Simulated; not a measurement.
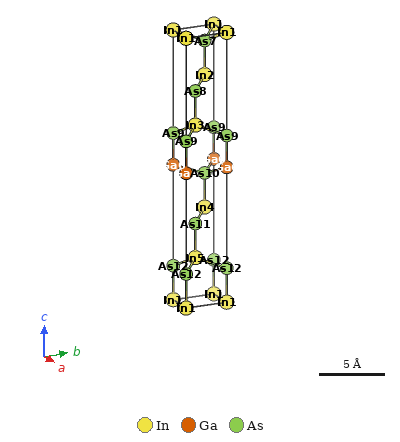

**Figure 1.** The starting structure (ball-and-stick view of the cell of the calculation, seen slightly off an axis; atoms are numbered from 1 in the order of the input). An atom can appear more than once, as a periodic image.

Geometry relaxation of In$_{5}$GaAs$_{6}$ (part 1 of 2)

The run: geometry relaxation of In$_{5}$GaAs$_{6}$ (P3m1, 12 atoms in the cell). Method and program: DFT PBE, scalar-relativistic, plane waves, PAW, no spin polarisation.

The structure was made by a generator, so it may or may not be a known phase. Figures and captions count atoms from 1; the log counts them from 0 in places.

## What the program printed
```
Engine: dft, x86_64-unknown-linux-gnu
Pseudopotentials: kind: paw
Pseudopotential: In, paw, valence charge 13, recommended cutoff 420 eV (normal), In.paw
Pseudopotential: Ga, paw, valence charge 13, recommended cutoff 420 eV (normal), Ga.paw
Pseudopotential: As, paw, valence charge 15, recommended cutoff 420 eV (normal), As.paw
Functional definition: PBE
  parameter kappa = 0.804
  parameter beta = 0.06672455060314922
  exchange = pbe_x(kappa = kappa, mu = beta*pi^2/3)
  correlation = pbe_c(beta = beta)
Crystal: 12 atoms, lattice volume = 343.517 Å³
Basis set: ecut = 420 eV, 6749 PW (Γ), exchange–correlation on 60×60×288 points (8 copies of the dense FFT grid, shifted against one another)
Bands: 101, of which v1, the nominal top of the filled ones, is band 84 counted from 1 (83 counted from 0)
Symmetry: 6 space group operations
Space group: P3m1 (ITA 156), of the structure as read, at distance tolerance 7.0e-5 Å
k-points: 38 of 288 (time reversal used)
Non-local potential: In, projectors of the file, l = 0: 2, l = 1: 2, l = 2: 2, l = 3: 2
Non-local potential: Ga, projectors of the file, l = 0: 2, l = 1: 2, l = 2: 3, l = 3: 1
Non-local potential: As, projectors of the file, l = 0: 2, l = 1: 2, l = 2: 3, l = 3: 1
PAW form: soft (Blöchl's): semilocal exchange-correlation on the pseudo side does not see the compensation charge
PAW one-centre angular grid: In, 590 points (default); XC on 64 Gauss nodes
PAW one-centre angular grid: Ga, 590 points (default); XC on 64 Gauss nodes
PAW one-centre angular grid: As, 590 points (default); XC on 64 Gauss nodes
Initial density: superposition of atomic densities (neutral atoms: chi_scale 0, normalization atom), corrected by the library's trained network
Initial wavefunctions: pseudopotential atomic-orbital guess
Functional: x = pbe(κ = 0.804, μ = 0.2195149727645171), c = pbe(β = 0.06672455060314922)
SCF iter   1: F=—  HF=-60912.047095 eV  |F-HF|=—  |Δ(HF+E_count)|=         —  Δρ=2.44e-3  dr2=7.18e-2  ethr=1.77e-3  ⟨swp⟩=6.0  Hψ=13950  notcnv=0  defer=17
preconditioner: auto → LDOS  [insulator: Δε(μ)=0.185 eV  Ē_g=13.734 eV  σ=0.100 eV  W_gap=0.74  n_scr=82 (ndim 8)  ℏωp=20.8 eV  f_vac=0.120  D(μ)=0.20/eV (n_scr^D=2)  ε∞_Penn≈3.3  β→1.0]
SCF iter   2: F=—  HF=-60912.098263 eV  |F-HF|=—  |Δ(HF+E_count)|=   5.12e-2  Δρ=3.79e-3  dr2=4.88e-1  ethr=4.28e-5  ⟨swp⟩=2.2  Hψ=6639  notcnv=0  defer=381
SCF iter   3: F=—  HF=-60912.040875 eV  |F-HF|=—  |Δ(HF+E_count)|=   5.74e-2  Δρ=1.58e-3  dr2=1.37e-1  ethr=4.28e-5  ⟨swp⟩=2.6  Hψ=5935  notcnv=0  defer=379
SCF iter   4: F=—  HF=-60912.024907 eV  |F-HF|=—  |Δ(HF+E_count)|=   1.60e-2  Δρ=3.14e-4  dr2=4.17e-3  ethr=4.28e-5  ⟨swp⟩=1.3  Hψ=4474  notcnv=0  defer=42
SCF iter   5: F=—  HF=-60912.024543 eV  |F-HF|=—  |Δ(HF+E_count)|=   3.63e-4  Δρ=1.66e-4  dr2=1.33e-3  ethr=2.48e-6  ⟨swp⟩=2.0  Hψ=4065  notcnv=0  defer=42
SCF iter   6: F=—  HF=-60912.024377 eV  |F-HF|=—  |Δ(HF+E_count)|=   1.66e-4  Δρ=5.51e-5  dr2=1.48e-5  ethr=7.94e-7  ⟨swp⟩=2.0  Hψ=3936  notcnv=0  defer=42
SCF iter   7: F=—  HF=-60912.024535 eV  |F-HF|=—  |Δ(HF+E_count)|=   1.58e-4  Δρ=2.47e-5  dr2=1.68e-5  ethr=8.82e-9  ⟨swp⟩=2.0  Hψ=4401  notcnv=0  defer=43
SCF iter   8: F=—  HF=-60912.024535 eV  |F-HF|=—  |Δ(HF+E_count)|=   3.03e-7  Δρ=1.00e-5  dr2=1.14e-6  ethr=8.82e-9  ⟨swp⟩=2.0  Hψ=4073  notcnv=0  defer=44
SCF iter   9: F=-60912.024535 eV  HF=-60912.024535 eV  |F-HF|=1.51e-8  |Δ(HF+E_count)|=   3.26e-7  Δρ=3.17e-6  dr2=7.78e-8  ethr=5.95e-11  ⟨swp⟩=12.0  Hψ=28773  notcnv=0
SCF 1 converged in 9 iterations: F = -60912.024535 eV  dr2 = 7.78e-8
  greatest PAW one-centre occupation: 0.999 electrons in one spin orbital (limit 2), on the As atom at site 9 (counted from 0), in its partial waves of l = 2
relax step   1: F+E_penalty+E_count = -60912.02453528 eV  Δ(F+E_penalty+E_count) = +0.000e0 eV  max|allowed force component| = 5.258e-2 eV/Å  Δτ_max = 0.0000 Å  P = +0.001 GPa  Ω = 343.517 Å³  (9 SCF iters, dr2 threshold 1.00e-7 eV, accepted)
Crystal: 12 atoms, lattice volume = 343.540 Å³
Basis set: ecut = 420 eV, 6737 PW (Γ), exchange–correlation on 60×60×288 points (8 copies of the dense FFT grid, shifted against one another)
Initial density: handed on by an earlier stage of this run
Initial wavefunctions: those handed on with the density
iter 1 solved again at ethr=1.15e-6 eV; its pass at ethr=3.10e-3 eV (dr2=1.92e-3 eV) is discarded
SCF iter   1: F=—  HF=-60912.024842 eV  |F-HF|=—  |Δ(HF+E_count)|=         —  Δρ=8.61e-4  dr2=1.98e-3  ethr=1.15e-6  ⟨swp⟩=2.5  Hψ=16621  notcnv=0
preconditioner: auto → LDOS  [insulator: Δε(μ)=0.173 eV  Ē_g=13.720 eV  σ=0.100 eV  W_gap=0.72  n_scr=82 (ndim 8)  ℏωp=20.8 eV  f_vac=0.110  D(μ)=0.19/eV (n_scr^D=2)  ε∞_Penn≈3.3  β→1.0]
SCF iter   2: F=—  HF=-60912.025917 eV  |F-HF|=—  |Δ(HF+E_count)|=   1.07e-3  Δρ=5.12e-4  dr2=1.09e-2  ethr=1.15e-6  ⟨swp⟩=2.0  Hψ=7033  notcnv=0  recentre
SCF iter   3: F=—  HF=-60912.024591 eV  |F-HF|=—  |Δ(HF+E_count)|=   1.33e-3  Δρ=3.63e-4  dr2=1.72e-3  ethr=1.15e-6  ⟨swp⟩=2.0  Hψ=7033  notcnv=0
SCF iter   4: F=—  HF=-60912.024388 eV  |F-HF|=—  |Δ(HF+E_count)|=   2.03e-4  Δρ=6.64e-5  dr2=5.21e-5  ethr=1.02e-6  ⟨swp⟩=1.9  Hψ=4043  notcnv=0
SCF iter   5: F=—  HF=-60912.024525 eV  |F-HF|=—  |Δ(HF+E_count)|=   1.37e-4  Δρ=2.53e-5  dr2=9.56e-6  ethr=3.10e-8  ⟨swp⟩=2.0  Hψ=4925  notcnv=0
SCF iter   6: F=—  HF=-60912.024524 eV  |F-HF|=—  |Δ(HF+E_count)|=   1.24e-6  Δρ=1.07e-5  dr2=3.44e-7  ethr=5.69e-9  ⟨swp⟩=2.0  Hψ=4305  notcnv=0
SCF iter   7: F=—  HF=-60912.024524 eV  |F-HF|=—  |Δ(HF+E_count)|=   1.19e-7  Δρ=5.21e-6  dr2=2.14e-7  ethr=1.03e-10  ⟨swp⟩=9.9  Hψ=24422  notcnv=0
SCF iter   8: F=-60912.024524 eV  HF=-60912.024524 eV  |F-HF|=2.78e-8  |Δ(HF+E_count)|=   5.51e-9  Δρ=1.81e-6  dr2=3.51e-8  ethr=1.03e-10  ⟨swp⟩=7.9  Hψ=19854  notcnv=0
SCF 2 converged in 8 iterations: F = -60912.024524 eV  dr2 = 3.51e-8
relax step   2: F+E_penalty+E_count = -60912.02452400 eV  Δ(F+E_penalty+E_count) = +1.128e-5 eV  max|allowed force component| = 5.476e-2 eV/Å  Δτ_max = 0.0155 Å  P = +0.012 GPa  Ω = 343.540 Å³  energy of the carried Pulay correction = -4.530e-6 eV  (8 SCF iters, dr2 threshold 1.73e-7 eV, rejected (line search))
Crystal: 12 atoms, lattice volume = 343.568 Å³
iter 1 solved again at ethr=3.64e-7 eV; its pass at ethr=3.10e-3 eV (dr2=6.12e-4 eV) is discarded
SCF iter   1: F=—  HF=-60912.025197 eV  |F-HF|=—  |Δ(HF+E_count)|=         —  Δρ=4.77e-4  dr2=6.22e-4  ethr=3.64e-7  ⟨swp⟩=3.0  Hψ=17417  notcnv=0
preconditioner: auto → LDOS  [insulator: Δε(μ)=0.156 eV  Ē_g=13.719 eV  σ=0.100 eV  W_gap=0.69  n_scr=82 (ndim 8)  ℏωp=20.8 eV  f_vac=0.110  D(μ)=0.20/eV (n_scr^D=2)  ε∞_Penn≈3.3  β→1.0]
SCF iter   2: F=—  HF=-60912.025524 eV  |F-HF|=—  |Δ(HF+E_count)|=   3.28e-4  Δρ=2.86e-4  dr2=3.25e-3  ethr=3.64e-7  ⟨swp⟩=2.1  Hψ=7034  notcnv=0  recentre
SCF iter   3: F=—  HF=-60912.025120 eV  |F-HF|=—  |Δ(HF+E_count)|=   4.05e-4  Δρ=1.99e-4  dr2=5.13e-4  ethr=3.64e-7  ⟨swp⟩=2.1  Hψ=7033  notcnv=0
SCF iter   4: F=—  HF=-60912.025058 eV  |F-HF|=—  |Δ(HF+E_count)|=   6.15e-5  Δρ=3.80e-5  dr2=1.80e-5  ethr=3.06e-7  ⟨swp⟩=2.0  Hψ=4058  notcnv=0
SCF iter   5: F=—  HF=-60912.025026 eV  |F-HF|=—  |Δ(HF+E_count)|=   3.20e-5  Δρ=1.39e-5  dr2=3.41e-6  ethr=1.07e-8  ⟨swp⟩=2.0  Hψ=4354  notcnv=0
SCF iter   6: F=—  HF=-60912.025197 eV  |F-HF|=—  |Δ(HF+E_count)|=   1.71e-4  Δρ=6.10e-6  dr2=9.61e-8  ethr=2.03e-9  ⟨swp⟩=2.0  Hψ=4272  notcnv=0
SCF iter   7: F=—  HF=-60912.025197 eV  |F-HF|=—  |Δ(HF+E_count)|=   3.40e-8  Δρ=2.76e-6  dr2=4.47e-8  ethr=5.72e-11  ⟨swp⟩=2.0  Hψ=5241  notcnv=0
SCF iter   8: F=—  HF=-60912.025197 eV  |F-HF|=—  |Δ(HF+E_count)|=   3.48e-9  Δρ=9.65e-7  dr2=5.27e-9  ethr=2.66e-11  ⟨swp⟩=2.0  Hψ=4965  notcnv=0
SCF iter   9: F=—  HF=-60912.025197 eV  |F-HF|=—  |Δ(HF+E_count)|=  2.40e-10  Δρ=2.97e-7  dr2=4.55e-10  ethr=3.14e-12  ⟨swp⟩=2.0  Hψ=4497  notcnv=0
SCF iter  10: F=—  HF=-60912.025197 eV  |F-HF|=—  |Δ(HF+E_count)|=  5.82e-11  Δρ=1.49e-7  dr2=5.05e-10  ethr=1.00e-12  ⟨swp⟩=6.2  Hψ=16341  notcnv=0
SCF iter  11: F=-60912.025197 eV  HF=-60912.025197 eV  |F-HF|=0.00e0  |Δ(HF+E_count)|=  4.37e-11  Δρ=6.49e-8  dr2=1.58e-11  ethr=1.00e-12  ⟨swp⟩=5.0  Hψ=16374  notcnv=0
SCF 3 converged in 11 iterations: F = -60912.025197 eV  dr2 = 1.58e-11
relax step   3: F+E_penalty+E_count = -60912.02519683 eV  Δ(F+E_penalty+E_count) = -6.615e-4 eV  max|allowed force component| = 1.694e-3 eV/Å  Δτ_max = 0.0077 Å  P = -0.001 GPa  Ω = 343.568 Å³  energy of the carried Pulay correction = -1.008e-5 eV  (11 SCF iters, accepted)
Initial wavefunctions: pseudopotential atomic-orbital guess (no wavefunctions were taken with the density)
iter 1 solved again at ethr=4.36e-7 eV; its pass at ethr=3.10e-3 eV (dr2=7.33e-4 eV) is discarded
SCF iter   1: F=—  HF=-60912.025036 eV  |F-HF|=—  |Δ(HF+E_count)|=         —  Δρ=1.57e-5  dr2=2.23e-8  ethr=4.36e-7  ⟨swp⟩=2.6  Hψ=21960  notcnv=0
eigensolver tolerance schedule: the retry pair's looser diagonalisation over-reported the residual by 32865.60 of it (diagonalisation noise at an unbounded share of the residual, at the tolerance the schedule requests for it); recorded, not acted on — ethr = c·dr2/N_el stays at c = 1.0e-1
preconditioner: auto → LDOS  [insulator: Δε(μ)=0.148 eV  Ē_g=13.719 eV  σ=0.100 eV  W_gap=0.67  n_scr=82 (ndim 8)  ℏωp=20.8 eV  f_vac=0.110  D(μ)=0.21/eV (n_scr^D=2)  ε∞_Penn≈3.3  β→1.0]
SCF iter   2: F=—  HF=-60912.025207 eV  |F-HF|=—  |Δ(HF+E_count)|=   1.71e-4  Δρ=2.17e-6  dr2=9.21e-9  ethr=1.33e-11  ⟨swp⟩=3.0  Hψ=9086  notcnv=0
SCF iter   3: F=—  HF=-60912.025207 eV  |F-HF|=—  |Δ(HF+E_count)|=   5.63e-8  Δρ=9.50e-7  dr2=4.26e-9  ethr=5.48e-12  ⟨swp⟩=2.0  Hψ=5892  notcnv=0
SCF iter   4: F=—  HF=-60912.025207 eV  |F-HF|=—  |Δ(HF+E_count)|=   4.33e-8  Δρ=4.23e-7  dr2=4.48e-9  ethr=2.54e-12  ⟨swp⟩=2.0  Hψ=5891  notcnv=0
SCF iter   5: F=—  HF=-60912.025207 eV  |F-HF|=—  |Δ(HF+E_count)|=   7.36e-9  Δρ=2.18e-7  dr2=1.94e-10  ethr=2.54e-12  ⟨swp⟩=2.0  Hψ=4047  notcnv=0
SCF iter   6: F=-60912.025207 eV  HF=-60912.025207 eV  |F-HF|=1.31e-10  |Δ(HF+E_count)|=  4.80e-10  Δρ=7.25e-8  dr2=2.71e-11  ethr=1.00e-12  ⟨swp⟩=6.8  Hψ=17066  notcnv=0
SCF 4 converged in 6 iterations: F = -60912.025207 eV  dr2 = 2.71e-11
relax step   4: F+E_penalty+E_count = -60912.02520713 eV  Δ(F+E_penalty+E_count) = -1.031e-5 eV  max|allowed force component| = 1.694e-3 eV/Å  Δτ_max = 0.0000 Å  P = -0.001 GPa  Ω = 343.568 Å³  stress off target by 1.26e-3 GPa  SCF on the basis re-selected at this cell (its energy is not comparable with the rows above)  (6 SCF iters)
```

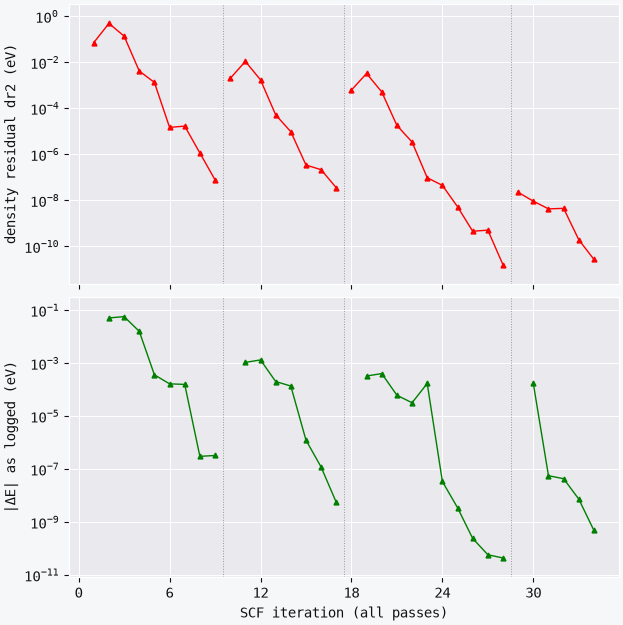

**Figure 2.** Convergence of the self-consistent field: density residual dr2 and size of the energy change against the SCF iteration. The dotted lines part the SCF passes of the relaxation: geometry steps, rejected trials and re-solves on a re-selected basis. The passes take 9, 8, 11 and 6 iterations.

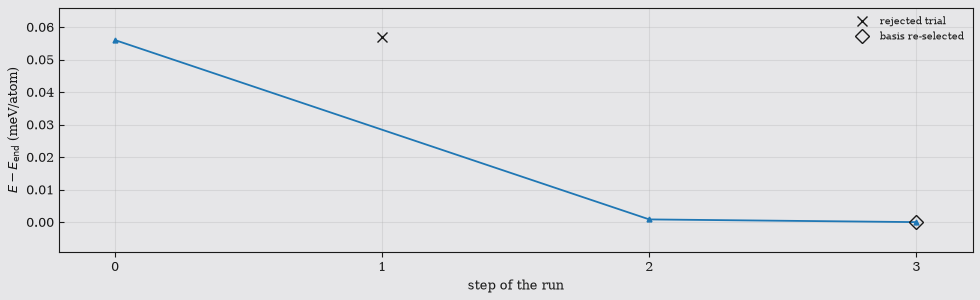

**Figure 3.** Progress of the relaxation, step by step (the first geometry is step 0 here and step 1 in the log). After 2 geometry steps the energy has fallen by 0.1 meV per atom. Largest force component: 0.053 eV/Å at the start, 0.0017 eV/Å at the end. The pressure goes from 0.00 to 0.00 GPa. The line search rejected the trial step at point 1 (counted from 0) and went back. Ga6 moves most relative to the cell: 0.008 Å. Largest moves by element: Ga 0.008 Å, In 0.006 Å, As 0.005 Å. Among the contacts that change: In4–As10 2.679 → 2.684 Å. The space group stays P3m1 (No. 156). A last SCF at the same geometry on a re-selected plane-wave basis shifts the energy by next to nothing (0.0 meV per atom). (Atoms are counted from 1 in the order of the input.)

```
basis re-selected at this cell: Δ(F+E_penalty+E_count) = -1.031e-5 eV, ΔP = +0.000 GPa vs the last step (what re-selecting the basis moved, of the pressure what is left beyond the Pulay correction that the steps carried, after the strain that the cell walked since its last selection, with what the two solves' SCF thresholds leave and, on support functions, any second-order correction that the steps lacked; it is no measure of the basis error at this ecutwfc). This SCF's stress stands 1.26e-3 GPa from its target on what of the cell is left free (relax.cell.stress_tol is 5.00e-2 GPa) and its largest allowed force component is 1.69e-3 eV/Å (relax.f_tol is 1.00e-2 eV/Å): within both
SCF converged after 6 iterations
Free energy (F): -60912.025207 eV
Harris-Foulkes:  -60912.025207 eV  (|F-HF|=1.31e-10)
Internal energy: -60912.024180 eV  (E = F + TS)
E sigma→0 (E₀):  -60912.024694 eV
Entropy (-TS):   -0.001027 eV (-0.086 meV/atom)
Fermi energy:    7.121166 eV
--- Per-component energies (eV) ---
  E_band       = -1995.972243
  E_kinetic    = 1944.433366
  E_local      = -20972.804358  (includes V_loc(G=0)·N_el)
  E_nonlocal   = -1762.661491
  E_hartree    = 10180.439667
  E_xc         = -1616.913581
  E_vxc        = -1024.785348  (∫ρ·V_xc dr)
  E_paw        = -33777.676454  (= ΣΔE_a)
  E_vpaw       = -541.033567  (= ΣTr[D̂ρ^β])
  E_aug_tail   = 0.000077  (compensation charges beyond the density's cutoff)
  E_ewald      = -14906.841405
  E_smearing   = -0.001027  (= −TS)
  E_closure    = -0.000000  (closes the sum)
  Σ components = -60912.025207   (vs F -60912.025207, Δ=0.00e0)
--- Forces (eV/Å), atoms counted from 1 ---
  atom   1  In     0.00000000     0.00000000    -0.00104687
  atom   2  In     0.00000000     0.00000000    -0.00140500
  atom   3  In     0.00000000     0.00000000    -0.00044657
  atom   4  In     0.00000000     0.00000000    -0.00138981
  atom   5  In     0.00000000     0.00000000    -0.00138671
  atom   6  Ga     0.00000000     0.00000000     0.00092102
  atom   7  As    -0.00000000    -0.00000000     0.00108102
  atom   8  As    -0.00000000    -0.00000000     0.00117259
  atom   9  As    -0.00000000    -0.00000000     0.00012360
  atom  10  As    -0.00000000    -0.00000000    -0.00044252
  atom  11  As    -0.00000000    -0.00000000     0.00112530
  atom  12  As    -0.00000000    -0.00000000     0.00169426
  max |Σ_I F_I| component: 2.97e-7 eV/Å
--- Stress (GPa, compression-positive) ---
       -0.001261      -0.000000       0.000000
       -0.000000      -0.001261      -0.000000
        0.000000      -0.000000       0.000611
  P = ⅓ Tr σ = -0.0006 GPa (-0.006 kbar)
--- Band table (eV; the first three rows and the last of 38) ---
```

Cost: the PBE cell relaxation behind this (12 atoms in its input) took 17 min of wall time on one thread of Intel Xeon at 2.5 GHz (Skylake/Cascade Lake), with a peak memory of 1.2 GiB. Launch command: `dft run input.yaml --threads 1 --pin off --max-ram 2560MiB --backend cpu --events-out ev --progress --plain --runs-dir out`. The host was shared, and the program was a development build.
